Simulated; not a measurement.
## Geometry relaxation of CdO (part 2 of 2)

Continued. System: CdO (F-43m, 2 atoms in the cell). Method: DFT, r2SCAN, plane waves, PAW, no spin polarisation; cutoff 500 eV, 8×8×8 k-mesh, Fermi–Dirac smearing of 0.02 eV. The structure was built on a prototype by a generator. The geometry comes from this level: PBE.

Geometry of the input (Å; fractional positions):
```
0.0000  2.5669  2.5669
2.5669  0.0000  2.5669
2.5669  2.5669  0.0000
Cd 0.0000  0.0000  0.0000
O  0.2500  0.2500  0.2500
```

```
basis re-selected at this cell: Δ(F+E_penalty+E_count) = +6.776e-4 eV, ΔP = -0.005 GPa vs the last step (what re-selecting the basis moved, of the pressure what is left beyond the Pulay correction that the steps carried, after the strain that the cell walked since its last selection, with what the two solves' SCF thresholds leave and, on support functions, any second-order correction that the steps lacked; it is no measure of the basis error at this ecutwfc). This SCF's stress stands 3.16e-2 GPa from its target on what of the cell is left free (relax.cell.stress_tol is 5.00e-2 GPa) and its largest allowed force component is 2.60e-17 eV/Å (relax.f_tol is 5.00e-3 eV/Å): within both
SCF converged after 6 iterations
Free energy (F): -8836.490220 eV
Harris-Foulkes:  -8836.490220 eV  (|F-HF|=3.64e-12)
Internal energy: -8836.490081 eV  (E = F + TS)
E sigma→0 (E₀):  -8836.490151 eV
Entropy (-TS):   -0.000139 eV (-0.070 meV/atom)
Fermi energy:    8.597227 eV
--- Per-component energies (eV) ---
  E_band       = -473.542454
  E_kinetic    = 680.696638
  E_local      = -3650.507332  (includes V_loc(G=0)·N_el)
  E_nonlocal   = 83.993650
  E_hartree    = 1669.436372
  E_xc         = -241.001790
  E_vxc        = -350.398741  (∫ρ·V_xc dr)
  E_paw        = -4267.330521  (= ΣΔE_a)
  E_vpaw       = -600.162496  (= ΣTr[D̂ρ^β])
  E_aug_tail   = 0.001006  (compensation charges beyond the density's cutoff)
  E_vtau       = 23.962207  (kinetic-family band-sum trace: ∫τ·v_τ [+ j·A + Jᵃ·Aᵃ] dr)
  E_ewald      = -3111.181391
  E_core_change = -0.596712  (= ΣΔE_core)
  E_smearing   = -0.000139  (= −TS)
  E_closure    = -0.000000  (closes the sum)
  Σ components = -8836.490220   (vs F -8836.490220, Δ=0.00e0)
--- Forces (eV/Å), atoms counted from 1 ---
  atom   1  Cd     0.00000000    -0.00000000    -0.00000000
  atom   2  O     -0.00000000    -0.00000000    -0.00000000
  max |Σ_I F_I| component: 1.03e-16 eV/Å
--- Stress (GPa, compression-positive) ---
        0.031571      -0.000000      -0.000000
       -0.000000       0.031571       0.000000
       -0.000000       0.000000       0.031571
  P = ⅓ Tr σ = 0.0316 GPa (0.316 kbar)
--- Band table (eV; the first three rows and the last of 29) ---
  k-point 0: bands = ["-94.3351", "-54.5190", "-54.5190", "-54.5190", "-9.2889", "1.2907", "1.2907", "1.2907", "2.2134", "2.2134", "8.5542", "8.5542", "8.5542", "8.6113", "21.6348", "21.6348", "21.6348"]
  k-point 1: bands = ["-94.3350", "-54.5199", "-54.5191", "-54.5191", "-9.2499", "1.3385", "1.3385", "1.3480", "2.2085", "2.2085", "7.5185", "8.4606", "8.4606", "9.7045", "20.2204", "21.7121", "21.7121"]
  k-point 2: bands = ["-94.3349", "-54.5220", "-54.5195", "-54.5195", "-9.1572", "1.4379", "1.4379", "1.5822", "2.2221", "2.2221", "6.3330", "8.2276", "8.2276", "11.0355", "18.0515", "21.6992", "21.6992"]
  k-point 28: bands = ["-94.3347", "-54.5236", "-54.5228", "-54.5214", "-8.9525", "1.6061", "1.8419", "2.1583", "2.2517", "2.7917", "5.3385", "6.2919", "6.7867", "15.5282", "16.4326", "18.4146", "18.5840"]
--- Relaxed structure (2 steps of the walk, 2 accepted, 1 SCFs on fresh bases) ---
  F+E_penalty+E_count = -8836.49022036 eV   max|allowed force component| = 2.602e-17 eV/Å   (the final SCF, on the basis selected at the relaxed cell)
  cell:  # Å, volume = 32.6086 Å³
    - [1.070028126908074e-33, 2.5357177764545162, 2.5357177764545162]
    - [2.5357177764545162, 1.5540884700331547e-33, 2.5357177764545162]
    - [2.5357177764545162, 2.5357177764545162, 1.961718232664802e-33]
  atoms:
    - { symbol: Cd, position: [-2.3759121903867537e-34, 2.3133881853765762e-34, 2.688532215437642e-34] }
    - { symbol: O, position: [0.25000000000000006, 0.25000000000000006, 0.25000000000000006] }
```

File rho_z.tsv
```
# z_ang	rho[e/angstrom^3]
# format = dft-planar-average/11
# lattice	0.000000000	2.535717776	2.535717776
# lattice	2.535717776	0.000000000	2.535717776
# lattice	2.535717776	2.535717776	0.000000000
# sites	2
# site	48	0.000000000	0.000000000	-0.000000000
# site	8	1.267858888	1.267858888	1.267858888
0.000000	1.965316e0
0.132817	1.932431e0
0.265633	1.774202e0
0.398450	1.551853e0
0.531266	1.324852e0
0.664083	1.128392e0
0.796899	9.702135e-1
0.929716	8.393333e-1
1.062532	7.175751e-1
1.195349	5.914664e-1
1.328165	4.617240e-1
1.460982	3.421081e-1
1.593798	2.470705e-1
1.726615	1.804137e-1
1.859432	1.365295e-1
1.992248	1.094021e-1
2.125065	9.616241e-2
2.257881	9.613943e-2
2.390698	1.121824e-1
2.523514	1.529875e-1
2.656331	2.349079e-1
2.789147	3.794633e-1
2.921964	6.028528e-1
3.054780	9.027333e-1
3.187597	1.249111e0
3.320413	1.585448e0
3.453230	1.843164e0
```

File v_z.tsv
```
# z_ang	v_es[eV]	v_tot[eV]
# format = dft-planar-average/11
# xc	r2scan
# density_cutoff_ev	2000
# datasets	Cd=:simpson_from_first_knot:soft:shift=0	O=:simpson_from_first_knot:soft:shift=0
# lattice	0.000000000	2.535717776	2.535717776
# lattice	2.535717776	0.000000000	2.535717776
# lattice	2.535717776	2.535717776	0.000000000
# sites	2
# site	48	0.000000000	0.000000000	-0.000000000
# site	8	1.267858888	1.267858888	1.267858888
0.000000	4.005523e0	-9.491490e0
0.132817	3.556262e0	-1.035893e1
0.265633	2.942234e0	-1.120361e1
0.398450	2.489281e0	-1.170261e1
0.531266	2.296758e0	-1.175588e1
0.664083	2.416631e0	-1.125236e1
0.796899	2.954486e0	-1.017444e1
0.929716	3.972488e0	-8.531057e0
1.062532	5.401662e0	-6.426933e0
1.195349	7.063001e0	-4.086991e0
1.328165	8.701053e0	-1.692342e0
1.460982	1.019631e1	6.221257e-1
1.593798	1.154773e1	2.769886e0
1.726615	1.252845e1	4.519218e0
1.859432	1.283916e1	5.485864e0
1.992248	1.271885e1	5.795840e0
2.125065	1.240764e1	5.627280e0
2.257881	1.186306e1	5.029905e0
2.390698	1.104289e1	4.125941e0
2.523514	9.983127e0	2.750359e0
2.656331	8.832725e0	8.851197e-1
2.789147	7.726545e0	-1.077818e0
2.921964	6.745725e0	-2.952611e0
3.054780	5.906988e0	-4.738994e0
3.187597	5.210290e0	-6.312478e0
3.320413	4.649996e0	-7.651151e0
3.453230	4.259767e0	-8.704775e0
```

Trajectory as extended XYZ (Å, eV, eV/Å), 3 frames, from step=1 to step=3
```
2
Lattice="0.0000 2.5669 2.5669 2.5669 0.0000 2.5669 2.5669 2.5669 0.0000" Properties=species:S:1:pos:R:3:forces:R:3 step=1 energy=-8836.47611 pressure_GPa=-3.62
Cd    0.0000    0.0000    0.0000    0.0000   0.0000   0.0000
O     1.2835    1.2835    1.2835    0.0000   0.0000   0.0000
2
Lattice="0.0000 2.5357 2.5357 2.5357 0.0000 2.5357 2.5357 2.5357 0.0000" Properties=species:S:1:pos:R:3:forces:R:3 step=2 energy=-8836.49090 pressure_GPa=0.04
Cd    0.0000    0.0000    0.0000    0.0000   0.0000   0.0000
O     1.2679    1.2679    1.2679    0.0000   0.0000   0.0000
2
Lattice="0.0000 2.5357 2.5357 2.5357 0.0000 2.5357 2.5357 2.5357 0.0000" Properties=species:S:1:pos:R:3:forces:R:3 step=3 energy=-8836.49022 pressure_GPa=0.03
Cd    0.0000    0.0000    0.0000    0.0000   0.0000   0.0000
O     1.2679    1.2679    1.2679    0.0000   0.0000   0.0000
```

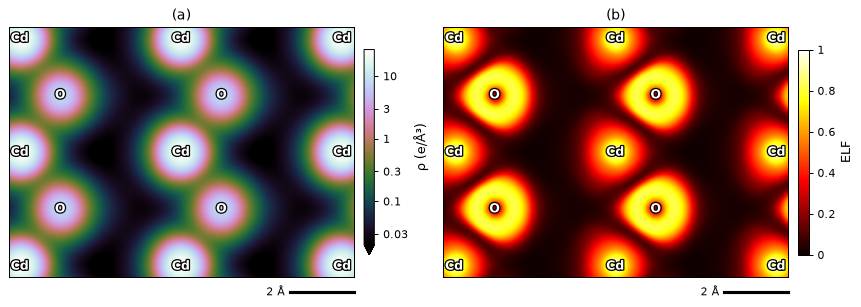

Fig. 1: (a) valence electron density; (b) ELF on the (011) plane of the conventional cell. The section cuts through Cd and O sites. Cd–O (2.20 Å): the density is about 0.49 e/Å³ at the midpoint; the ELF peaks at about 0.85 in the valence shell of O, 0.6 Å from its nucleus, and drops to about 0.10 between the two atoms. Away from the nuclei the density in this plane falls to 0.02 e/Å³ at its lowest. The strong features right at Cd lie inside the PAW spheres (semicore, d or f shells) and say nothing about bonding. The fields are those of the smooth PAW valence density.

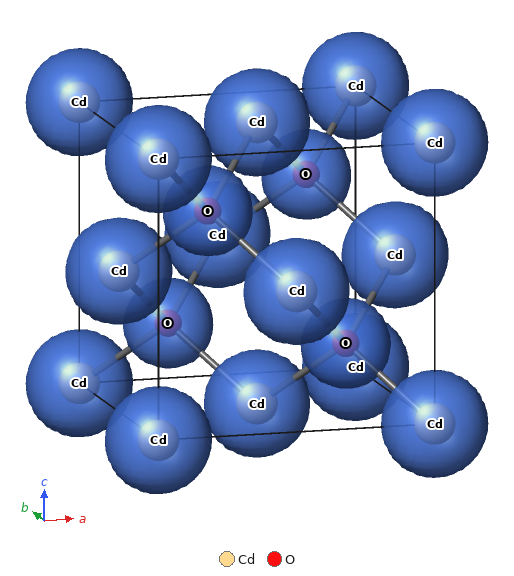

Fig. 2: Isosurface of the valence electron density at 0.8 e/Å³ (blue), seen slightly off an axis. Sticks mark near contacts. The outline is the cell set on symmetry axes. At this value the density breaks into separate islands; it holds about 80 % of the electrons treated as valence (semicore included). It is pinched off along the Cd–O (2.20 Å) contacts. On the grid the lowest density along these lines, outside the cores, is 0.48 e/Å³ (Cd–O, 2.20 Å).

Results in brief

- outcome: converged
- space group (tolerance 0.01 Å): F-43m (216)
- electrons treated: 26
- free energy: −8836.4902 eV
- Fermi energy: 8.597 eV
- band gap: 0.06 eV
- pressure: 0.03 GPa
- final volume: 32.61 Å³
- largest force (length of the vector) at the end: under 0.001 eV/Å
- final cell: a = 3.586 Å, b = 3.586 Å, c = 3.586 Å, α = 60.00°, β = 60.00°, γ = 60.00°
- wall time: 5.3 s (CPU time 9.9 s)
- peak memory: 0.46 GiB

Hardware: 2 threads of AMD EPYC 7R43 (Zen 3). The host was shared with other jobs. The program was a development build.
